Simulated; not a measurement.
System: Y, space group Pm-3m (No. 221).

Starting cell:
```
CELL_PARAMETERS angstrom
3.31032 0.00000 0.00000
0.00000 3.31032 0.00000
0.00000 0.00000 3.31032
ATOMIC_POSITIONS crystal
Y 0.00000 0.00000 0.00000
```

Method: plane-wave DFT, scalar-relativistic PAW made under PBE with cores redone for the functional, no dispersion; the given relaxed cell is scaled uniformly, energy at zero smearing counts from the unscaled cell, pressure at the given Fermi-Dirac smearing is positive in compression. Level: revPBE, no spin polarisation.

- wave cutoff: 420 eV
- smearing width: 0.1 eV
- k mesh: 11×11×11

V(given) is 36.28 Å³/atom.

Describe the result: the energy change per atom against V/V(given). The V/V(given) takes the values 0.88, 0.92, 0.96, 1.00, 1.04, 1.08, 1.12.

A third-order Birch–Murnaghan fit gives V0 = 35.94 Å³/atom, B0 = 25.5 GPa and B′ = 3.5. The energy change per atom is 42.39 meV at V/V(given) 0.88 and 40.07 meV at 1.12; the lowest computed point is at V/V(given) 1.00 (0.00 meV), and no other minimum shows.

| V/V(given) | energy change per atom (meV) |
| --- | --- |
| 0.88 | 42.39 |
| 0.92 | 16.12 |
| 0.96 | 2.66 |
| 1.00 | 0.00 |
| 1.04 | 6.32 |
| 1.08 | 20.09 |
| 1.12 | 40.07 |

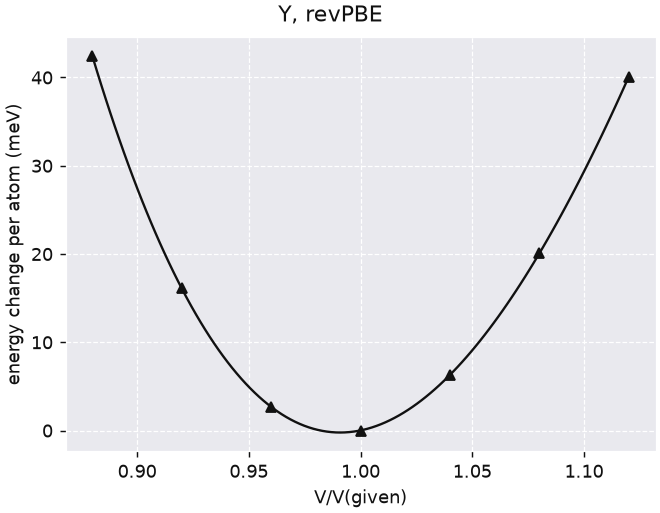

Time and hardware: 7 timed runs behind this (revPBE equation of state) took 0.67 to 1.2 s of wall time each (median 0.91 s), on 2 threads of Arm Neoverse V1. Launch command: `dft run input.yaml --threads 2 --pin off --max-ram 5120MiB --backend cpu --events-out ev --progress --plain --runs-dir out`. The hosts were shared with other jobs. The program was a development build.
